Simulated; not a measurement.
System: Ge, space group Fm-3m (No. 225).

Structure:
```
Ge
1.0
     0.00000    2.21809    2.21809
     2.21809    0.00000    2.21809
     2.21809    2.21809    0.00000
Ge
1
Cartesian
  0.0000 0.0000 0.0000
```

One of the inputs:
```
crystal:
  lattice:
    - [0.0, 2.1881159595, 2.1881159595]
    - [2.1881159595, 0.0, 2.1881159595]
    - [2.1881159595, 2.1881159595, 0.0]
  atoms:
    - { symbol: Ge, position: [0.0, 0.0, 0.0] }
hamiltonian:
  xc: blyp
  pseudopotentials:
    kind: paw
    paw:
      Ge: "pseudopotentials/Ge.paw"
basis:
  ecutwfc: 420
  fft_grid_basis: typed
kpoints:
  mp_grid: { grid: [14, 14, 14], shift: [0, 0, 0] }
magnetization:
  spin_polarized: false
scf:
  occupations: { method: fermi_dirac, width: 0.1 }
  lower_state_search: "off"
output:
  stress: true
```

Calculation: plane-wave DFT, scalar-relativistic PAW made under PBE with cores redone for the functional, no dispersion; the given relaxed cell is scaled uniformly, energy at zero smearing counts from the unscaled cell, pressure at the given Fermi-Dirac smearing is positive in compression. Level: BLYP, no spin polarisation.

- wave cutoff: 420 eV
- smearing width: 0.1 eV
- k mesh: 14×14×14

V(given) is 21.83 Å³/atom.

Predict the energy change per atom and pressure against V/V(given). The V/V(given) takes the values 0.88, 0.92, 0.96, 1.00, 1.04, 1.08, 1.12.

A third-order Birch–Murnaghan fit gives V0 = 21.85 Å³/atom, B0 = 47.9 GPa and B′ = 4.3. The energy change per atom is 60.33 meV at V/V(given) 0.88 and 37.65 meV at 1.12; the lowest computed point is at V/V(given) 1.00 (0.00 meV). The pressure falls from 8.08 GPa at V/V(given) 0.88 to −4.18 GPa at 1.12, and changes sign near 1.00.

| V/V(given) | energy change per atom (meV) | pressure (GPa) |
| --- | --- | --- |
| 0.88 | 60.33 | 8.08 |
| 0.92 | 25.08 | 4.83 |
| 0.96 | 5.98 | 2.19 |
| 1.00 | 0.00 | 0.06 |
| 1.04 | 4.57 | −1.67 |
| 1.08 | 17.67 | −3.06 |
| 1.12 | 37.65 | −4.18 |

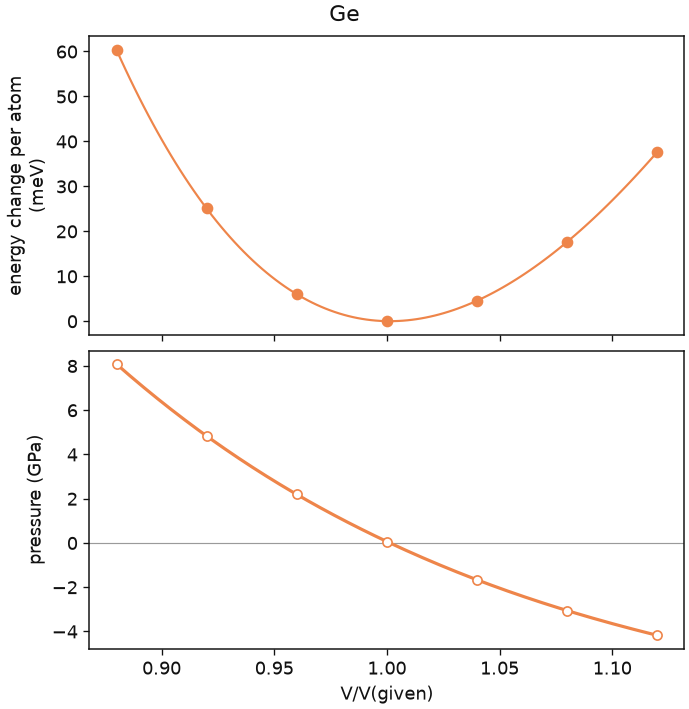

Time and hardware: 7 timed runs behind this (BLYP equation of state) took 0.99 to 1.3 s of wall time each (median 1 s), on 2 threads of Arm Neoverse V1. The hosts were shared with other jobs. The program was a development build.
